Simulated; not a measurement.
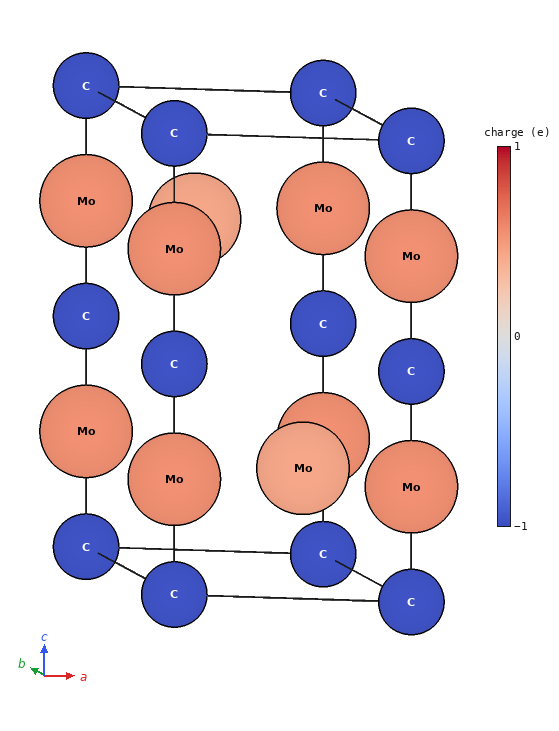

We look at a spheres-only model of the crystal slightly off an axis. One simulation cell is framed, with atoms on its boundary repeated. The atoms of this Mo2C cell are coloured by their Bader charge.

Level of theory and settings: DFT PBE, scalar-relativistic, plane waves, PAW, plane waves up to 420 eV, the zone sampled with 12×12×6 points, Gaussian smearing of 0.1 eV, no spin polarisation.

Which atoms are positive and which negative?

Answer. Most positive: Mo; most negative: C. Charges: about Mo +0.4 to +0.5 e; C -1.0 e.

The structure comes from a random cell made by a generator, so it need not be a real form of the compound. Earlier steps of the study may have refined or changed the cell and positions. It went into a calculation with the program.

Run time: the PBE single point behind this (6 atoms in its input) needed 2.5 min of wall time on one thread of Intel Xeon Platinum 8259CL (Skylake/Cascade Lake), with a peak memory of 0.78 GiB. The host was shared, so the time is rough. The program was a development build.
